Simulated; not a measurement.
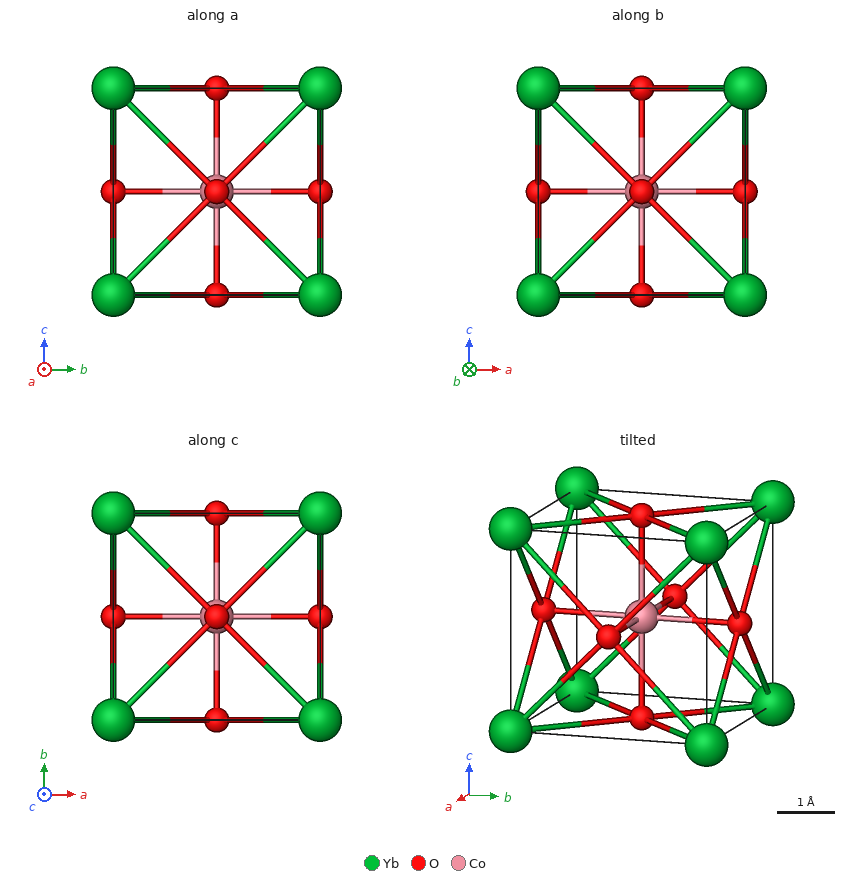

Ball-and-stick drawing of the structure, looking along the a axis, along the b axis, along the c axis and slightly off an axis. The conventional unit cell is outlined; an atom on or near a face, edge or corner is repeated at each equivalent position.

Lattice parameters: a = 3.6846 Å, b = 3.6846 Å, c = 3.6846 Å, α = 90.000°, β = 90.000°, γ = 90.000°.

> Put the structure into a CIF with its space group and independent sites.

```cif
data_structure
_symmetry_space_group_name_H-M 'P m -3 m'
_symmetry_Int_Tables_number 221
_cell_length_a 3.6846
_cell_length_b 3.6846
_cell_length_c 3.6846
_cell_angle_alpha 90.000
_cell_angle_beta 90.000
_cell_angle_gamma 90.000
_cell_volume 50.02
loop_
_atom_site_label
_atom_site_type_symbol
_atom_site_symmetry_multiplicity
_atom_site_Wyckoff_symbol
_atom_site_fract_x
_atom_site_fract_y
_atom_site_fract_z
_atom_site_occupancy
Yb1 Yb 1 a 0.0000 0.0000 0.0000 1
O1 O 3 c 0.5000 0.5000 0.0000 1
Co1 Co 1 b 0.5000 0.5000 0.5000 1
```

Where the cell comes from: a generated cell, made by putting these elements into a known structure type (the compound may or may not exist in this form). No relaxation was applied. The program was used for an electronic-structure calculation on it.

The run behind this (5 atoms in its input) took 28 s of wall time on one thread (processor not recorded). The program was a development build.
